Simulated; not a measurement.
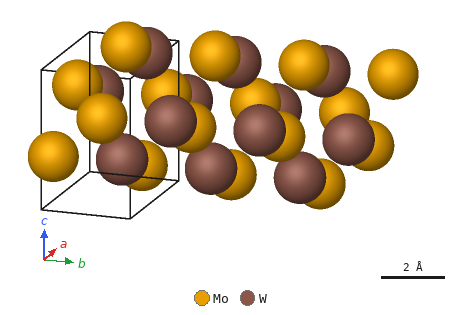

A crystal of MoW (built on the AuCd (B19)_51 type) (coarse preliminary run), before the relaxation. A spheres-only model of the cell of the calculation, repeated 2 × 3 × 1 with one cell outlined, seen from a free direction.

Case: AuCd (B19) type (Pmma, No. 51).

The calculation used DFT PBE, scalar-relativistic, plane waves, PAW.

The input:
```yaml
crystal:
  lattice:
    - [4.5464900866, 0.0, 0.0]
    - [0.0, 3.008706675, 0.0]
    - [0.0, 0.0, 4.6420045842]
  atoms:
    - { symbol: Mo, position: [0.75, 0.0, 0.687] }
    - { symbol: Mo, position: [0.25, 0.0, 0.313] }
    - { symbol: W, position: [0.75, 0.5, 0.188] }
    - { symbol: W, position: [0.25, 0.5, 0.812] }
basis:
  ecutwfc: 420
kpoints:
  mp_grid: { grid: [4, 6, 4] }
hamiltonian:
  xc: pbe
scf:
  occupations: { method: gaussian, width: 0.1 }
  lower_state_search: "off"
output:
  forces: true
  stress: true
  eigenvalues: true
relax:
  adjacent_minimum: "off"
  f_tol: 0.04
  max_steps: 70
  cell: { stress_tol: 0.4 }
```

Run as
```bash
dft run input.yaml --threads 1 --pin off --max-ram 2560MiB --backend cpu --events-out ev --progress --plain --runs-dir out
```

### Where does the relaxation end?

The energy falls by 1.677 eV per cell of the calculation in 7 accepted moves (8 points after the start). Largest force component: 1.6 eV/Å at the start, 0.0024 eV/Å at the end. The pressure goes from 6.49 to 0.07 GPa. At 1 point the geometry stayed and the basis and grid were re-selected for the new cell (energy shift of 0.2 meV per cell of the calculation at most each time). The largest moves relative to the cell, 0.28 Å, are those of Mo1 and Mo2. Mo1 goes along +c. By element the largest moves are Mo 0.28 Å, W 0.28 Å. The volume changes by +0.6 %, with a 4.546 → 4.485 Å (−1.4 %), b 3.009 → 3.177 Å (+5.6 %), c 4.642 → 4.482 Å (−3.4 %). Some distances before and after: Mo1–Mo2 3.689 → 3.170 Å, W3–W4 3.682 → 3.170 Å, Mo1–Mo2 (another image) 2.860 → 3.170 Å, W3–W4 (another image) 2.866 → 3.170 Å. The space group (tolerance 0.01 Å) goes from Pmma (No. 51) to Pm-3m (No. 221). The run took 18 s on 1 thread of INTEL(R) XEON(R) PLATINUM 8581C CPU @ 2.30GHz (Emerald Rapids), on a shared host, peak memory 0.44 GiB.

History of the run:

```tsv
step	E − E(0), meV/atom	largest force component, eV/Å	pressure, GPa	volume, Å³/atom	note
0	0.00	1.5667	6.49	15.875	
1	-307.50	0.9086	-9.09	16.634	
2	-358.05	0.8507	-4.18	16.288	
3	-409.74	0.1687	-1.43	16.069	
4	-417.86	0.0063	0.24	15.959	
5	-418.97	0.0038	-0.04	15.973	
6	-419.07	0.0001	-0.01	15.972	
7	-419.13	0.0024	0.07	15.967	
8	-419.18	0.0024	0.07	15.967	same geometry, new basis
```

Final geometry:

```
CELL_PARAMETERS angstrom
4.48468 0.00000 0.00000
0.00000 3.17733 0.00000
0.00000 0.00000 4.48223
ATOMIC_POSITIONS crystal
Mo 0.75000 0.00000 0.74997
Mo 0.25000 0.00000 0.25003
W 0.75000 0.50000 0.24997
W 0.25000 0.50000 0.75003
```

After the run, drawn alike:

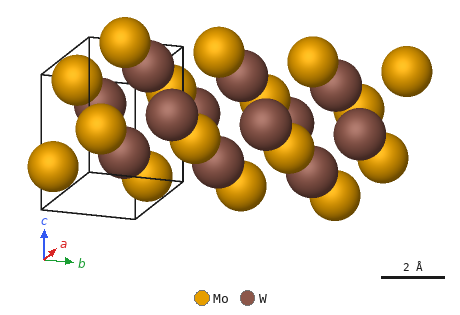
